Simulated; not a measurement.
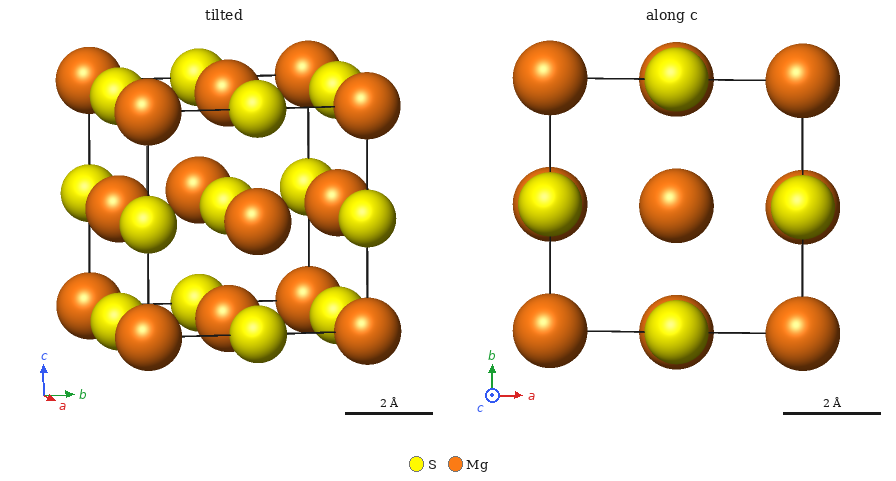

We look at a spheres-only model of the crystal slightly off an axis and along the c axis. Thin lines show the drawn cell (a repeat of the simulation cell), with boundary atoms drawn in all their periodic places.

MgS, a = 5.233 Å, b = 5.233 Å, c = 5.233 Å, α = 90.65°, β = 90.65°, γ = 90.65°. Strictly the space group is R-3m (No. 166, within 0.01 Å). It is a distorted form of a face-centred cubic structure, space group Fm-3m (No. 225) within 0.25 Å: rock salt (NaCl type). Starting structure: a structure type filled with these elements by a generator (whether the compound takes this form wasn't checked). The cell was then strained or its atoms displaced on purpose. An electronic-structure calculation with the program was run on it.

This one geometry was computed with an electronic-structure code (DFT, plane waves, PAW) at three levels of theory: r2SCAN, PBE and HSE06. It was relaxed with r2SCAN and then strained.

> Which level gives the highest pressure at this volume, and what does that say about its equilibrium volume?

Highest: PBE (-0.1 GPa), which points to the largest equilibrium volume. Lowest, with the smallest volume: r2SCAN (-1.3 GPa) and HSE06 (-1.7 GPa). Levels within 0.5 GPa of each other can't be told apart.

> How does the band gap change with the level of theory?

PBE: a gap of 2.65 eV, indirect; r2SCAN: a gap of 3.32 eV, indirect; HSE06: a gap of 3.65 eV, indirect.

> Collect the results in a table.

| level | cutoff (eV) | k-mesh of the run's cell | gap (eV) | pressure (GPa) |
| --- | --- | --- | --- | --- |
| r2SCAN | 500 | 8×8×8 | 3.32 | -1.3 |
| PBE | 420 | 8×8×8 | 2.65 | -0.1 |
| HSE06 | 420 | 6×6×6 | 3.65 | -1.7 |

Gaps are taken on the k-mesh, the band path or extra points of each run.

Wall times with 2 atoms in the input: PBE single point, 4.7 s; r2SCAN single point, 6.4 s; HSE06 single point, 1.8 min. They ran on 4 threads (processor not recorded). Launch command: `dft run input.yaml --threads 4 --pin off --max-ram 3686MiB --backend cpu --events-out ev --progress --plain --runs-dir out`. The times give a sense of scale, and aren't a controlled comparison. The program was a development build.
